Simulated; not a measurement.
# Single-point calculation, with input and output: CsBr

The run: single-point calculation of CsBr (Pm-3m, 2 atoms in the cell). Method and program: DFT, pbe96, plane waves, PAW.

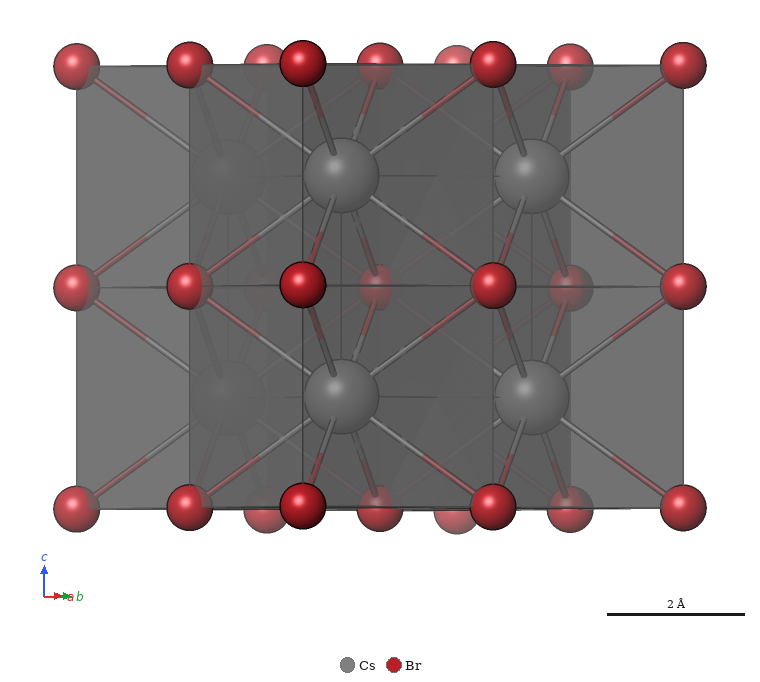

**Figure 1.** The structure as given in the input (polyhedral view of the cell of the calculation, seen at an oblique angle; polyhedra are completed across the faces of the cell). An atom can appear more than once, as a periodic image.

**The input**
```yaml
crystal:
  lattice:
    - [3.2332705498, 0.0, 0.0]
    - [0.0, 3.2332705498, 0.0]
    - [0.0, 0.0, 3.2332705498]
  atoms:
    - { symbol: Cs, position: [0.0, 0.0, 0.0] }
    - { symbol: Br, position: [0.5, 0.5, 0.5] }
kpoints:
  mp_grid: { grid: [11, 11, 11] }
  band_path:
    path:
      - [0.0, 0.0, 0.0]
      - [0.0, 0.5, 0.0]
      - [0.5, 0.5, 0.0]
      - [0.0, 0.0, 0.0]
      - [0.5, 0.5, 0.5]
      - [0.0, 0.5, 0.0]
      - [0.5, 0.5, 0.5]
      - [0.5, 0.5, 0.0]
    npoints: 8
scf:
  occupations: { method: fermi_dirac, width: 0.1 }
  max_iter: 60
hamiltonian:
  xc: pbe96
  pseudopotentials: { kind: paw }
output:
  forces: true
  stress: true
  eigenvalues: true
  populations: true
```

Run on 1 thread of Arm Neoverse V1, 112 GiB of memory available, shared host.

Launched with:
```bash
dft run input.yaml --threads 1 --pin off --max-ram 2048MiB --backend cpu --events-out ev --progress --plain --runs-dir out
```

**What the program printed**
```
Error: YAML parse error: error: line 26 column 7: hamiltonian.xc: unknown variant `pbe96`, expected one of `lda`, `lda-pw`, `pw92`, `pbe`, `pbesol`, `rpbe`, `revpbe`, `blyp`, `pbe0`, `revpbe0`, `b3lyp`, `b3lyp5`, `hse06`, `wpbeh`, `hiss`, `lc_wpbe`, `cam_b3lyp`, `hf`, `r2scan`, `r2scanh`, `r2scan0`, `r2scan50`
  --> <input>:26:7
   |
24 |   max_iter: 60
25 | hamiltonian:
26 |   xc: pbe96
   |       ^ hamiltonian.xc: unknown variant `pbe96`, expected one of `lda`, `lda-pw`, `pw92`, `pbe`, `pbesol`, `rpbe`, `revpbe`, `blyp`, `pbe0`, `revpbe0`, `b3lyp`, `b3lyp5`, `hse06`, `wpbeh`, `hiss`, `lc_wpbe`, `cam_b3lyp`, `hf`, `r2scan`, `r2scanh`, `r2scan0`, `r2scan50`
27 |   pseudopotentials: { kind: paw }
28 | output:
   |
```

**What the run reported**

```csv
quantity,value
outcome,refused by the program
space group (tolerance 0.01 Å),Pm-3m (221)
```

This input holds a deliberate fault: an unknown functional (`hamiltonian.xc`). The program refused the input: “YAML parse error: error: line 26 column 7: hamiltonian.xc: unknown variant `pbe96`, expected one of `lda`, `lda-pw`, `pw92`, `pbe`, `pbesol`, `rpbe`, `revpbe`, `blyp`, `pbe0`, `revpbe0`, `b3lyp`, `b3lyp5`, `hse06`, `wpbeh`, `hiss`, `lc_wpbe`, `cam_b3lyp`, `hf`, `r2scan`, `r2scanh`, `r2scan0`, `r2scan50` --> …”

Time and hardware: the run behind this (2 atoms in its input) lasted 0.02 s of wall time on one thread of Arm Neoverse V1. The machine was shared, so the time is rough. The program was a development build.
